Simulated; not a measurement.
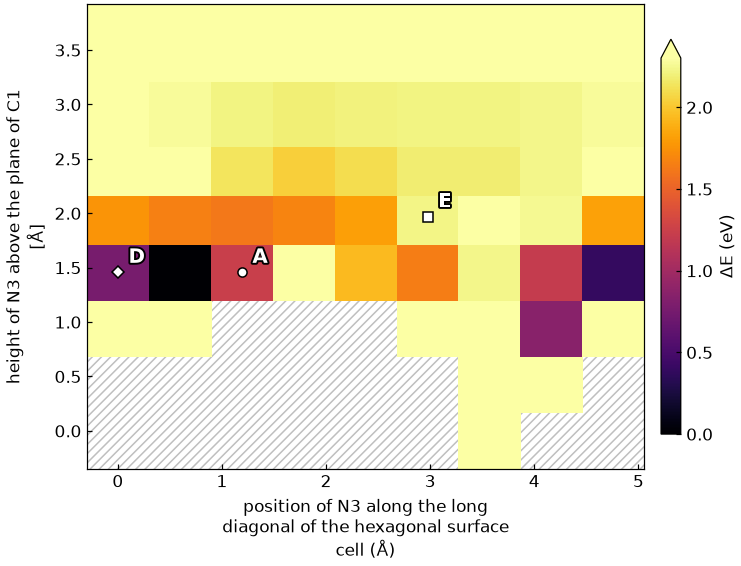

N on a two-dimensional sheet of SiC of the honeycomb type (2 atoms of substrate and one adsorbate in a 1 × 1 cell). N is moved along a line over the surface and along the normal, above a rigid substrate. First axis: position of N3 along the long diagonal of the hexagonal surface cell, from above C1. Second axis: height of N3 above the plane of C1. The grid has 9 × 8 points. At 18 points there is no value (left out of the scan, as a rule where atoms come close). Points are written as (first, second). Energies are in eV, from the lowest grid point. Energies and slopes of some neighbouring points disagree (a jump in structure or state, or too coarse a mesh). All numbers below come from DFT PBE+D3(BJ), scalar-relativistic, plane waves, PAW. Settings: cutoff 420 eV, k-mesh 9×9×1, gaussian smearing 0.05 eV, spin-polarised.

The picture shows one coloured cell a grid point, one colour for all values above the top of the scale, hatched blanks where no value was computed, lettered points.

Rank the lettered points by energy, lowest first.

D (0.76 eV), A (1.23 eV), E (2.22 eV).

Timing: the run behind this (3 atoms in its input) took 12 min of wall time on one thread of Arm Neoverse V2. Command: `dft run input.yaml --threads 1 --pin off --max-ram 3072MiB --backend cpu --events-out ev --progress --plain --runs-dir out`. The host was shared with other jobs. The program was a development build.
